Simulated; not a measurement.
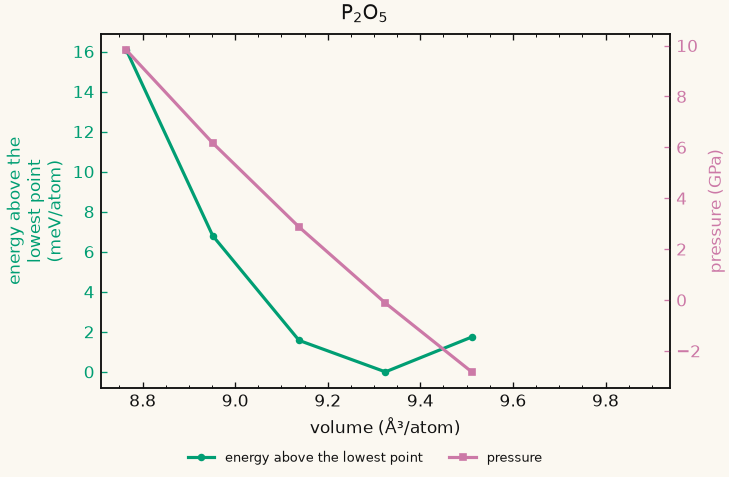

The plot gives the computed energy above the lowest point and pressure against volume for P₂O₅, space group Pn-3m (No. 224) (one of a set of cubic test structures, which need not be the stable phase).

Method: equation of state of a cubic crystal from periodic Kohn-Sham density functional theory without spin, third-order Birch-Murnaghan fit to the free energies; pressure corrected for the finite basis (development build). Level: PBE.

```json
{"setting": "structure type", "value": "cubic X2O5"}
{"setting": "atoms in cell", "value": "14"}
{"setting": "space group number", "value": "224"}
{"setting": "lattice centring", "value": "simple cubic"}
{"setting": "k mesh", "value": "11×11×11"}
{"setting": "occupation method", "value": "Fermi–Dirac"}
{"setting": "occupation width", "value": "0.06123 eV"}
{"setting": "wave cutoff", "value": "700 eV"}
{"setting": "datasets", "value": "hard PAW"}
{"setting": "density tolerance", "value": "1e-09 eV"}
{"setting": "bands", "value": "54"}
{"setting": "density cutoff ratio", "value": "4"}
{"setting": "search for lower states", "value": "default"}
```

The points at volume 9.6975 Å³/atom and 9.8840 Å³/atom are left out of the plot. What values does the calculation give there?

```json
{"volume (Å³/atom)": "9.6975", "energy above the lowest point (meV/atom)": "6.5", "pressure (GPa)": "-5.3"}
{"volume (Å³/atom)": "9.8840", "energy above the lowest point (meV/atom)": "13.9", "pressure (GPa)": "-7.5"}
```

Keep in mind: cubic model structure, not the ambient form; modest k-mesh, values are not fully converged in k.
